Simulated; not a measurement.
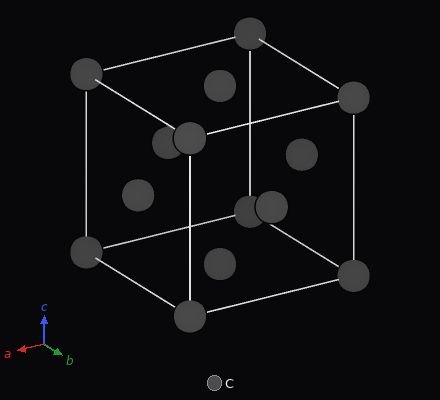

The structure; the drawing may span several cells.

Structure (in its standard cell), coordinates from a relaxation with DFT, RPBE, plane waves (420 eV) with PAW, scalar-relativistic; the starting structure was generated, so it need not be a known form of this composition:

```
CELL_PARAMETERS angstrom
3.10486 0.00000 0.00000
0.00000 3.10486 0.00000
0.00000 0.00000 3.10486
ATOMIC_POSITIONS crystal
C 0.00000 0.00000 0.00000
C 0.00000 0.50000 0.50000
C 0.50000 0.00000 0.50000
C 0.50000 0.50000 0.00000
```

> Predict the [001] zone-axis pattern (200 kV, kinematic, B = 0.5 Å²).

The spots form a square net with both shortest vectors at d = 1.55 Å, 90.0° apart. They are 2 0 0 and 0 2 0. The pattern has symmetry 4mm. The lattice centring (F) removes all reflections that break h + k = 2n, h + l = 2n.

Strongest reflections with d > 0.80 Å, one of each family (|F|² from tabulated Gaussian fits of the electron scattering factors, times a small damping for the curvature of the Ewald sphere):

| hkl | d (Å) | I (strongest = 100) |
| --- | --- | --- |
| 2 0 0 | 1.552 | 100 |
| 2 2 0 | 1.098 | 30 |

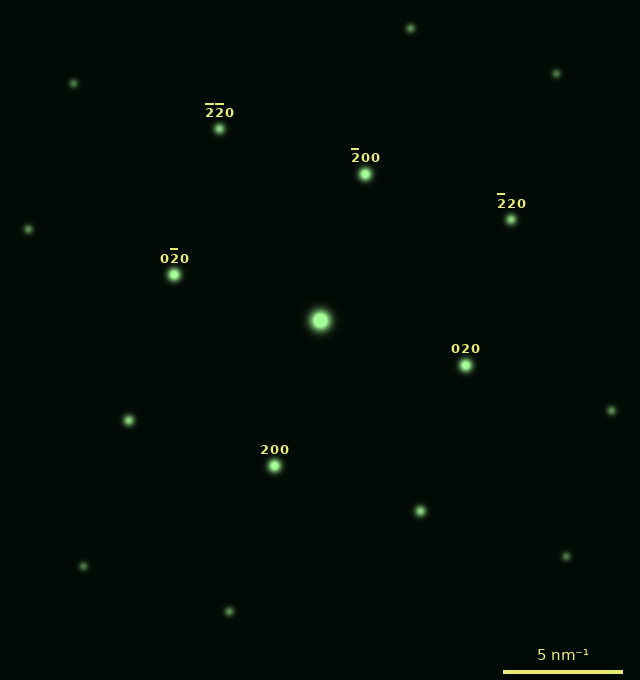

Calculated pattern, seen from the source side with [001] pointing towards the source.

Cost: the RPBE relaxation behind this took 3.2 s of wall time on 2 threads of Arm Neoverse V2. The host was shared with other jobs. The program was a development build.
